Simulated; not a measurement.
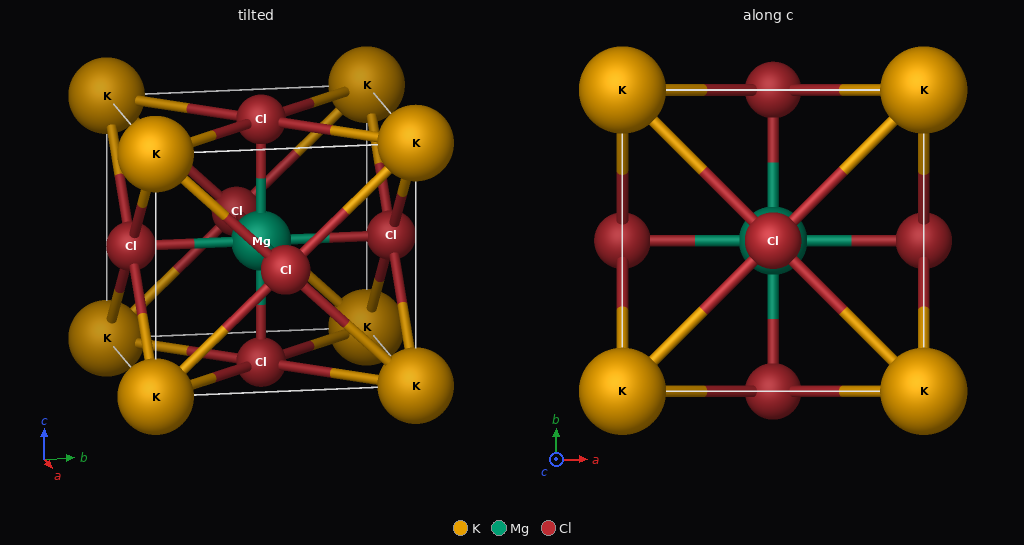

A ball-and-stick rendering, viewed slightly off an axis and along the c axis. One conventional unit cell is outlined, and atoms on its boundary appear in each equivalent place.

KMgCl₃, space group P4/mmm (No. 123), a = 5.164 Å, b = 5.164 Å, c = 4.859 Å, α = 90.00°, β = 90.00°, γ = 90.00°. Provenance: a structure type filled with these elements by a generator (whether the compound takes this form wasn't checked). The cell was then strained or its atoms displaced on purpose. It went into a calculation with the program.

This one geometry was computed with an electronic-structure code (DFT, plane waves, PAW) at three levels of theory: HSE06, r2SCAN and PBE. It was relaxed with r2SCAN and then strained.

Q: How does the band gap change with the level of theory?

A: PBE: a gap of 4.11 eV, indirect; r2SCAN: a gap of 4.99 eV, indirect; HSE06: a gap of 5.52 eV, indirect.

Q: Collect the results in a table.

A:
| level | cutoff (eV) | k-mesh of the run's cell | gap (eV) | pressure (GPa) |
| --- | --- | --- | --- | --- |
| HSE06 | 420 | 4×4×4 | 5.52 | -1.2 |
| r2SCAN | 500 | 6×6×6 | 4.99 | -1.6 |
| PBE | 420 | 6×6×6 | 4.11 | -0.5 |

Gaps are taken on the k-mesh or band path of each run.

Wall times with 5 atoms in the input: PBE single point, 4.1 s; r2SCAN single point, 9.5 s; HSE06 single point, 61 s. They ran on 2 threads of Arm Neoverse V2. The times give a sense of scale, and aren't a controlled comparison. The hosts were shared, so the times are rough. The program was a development build.
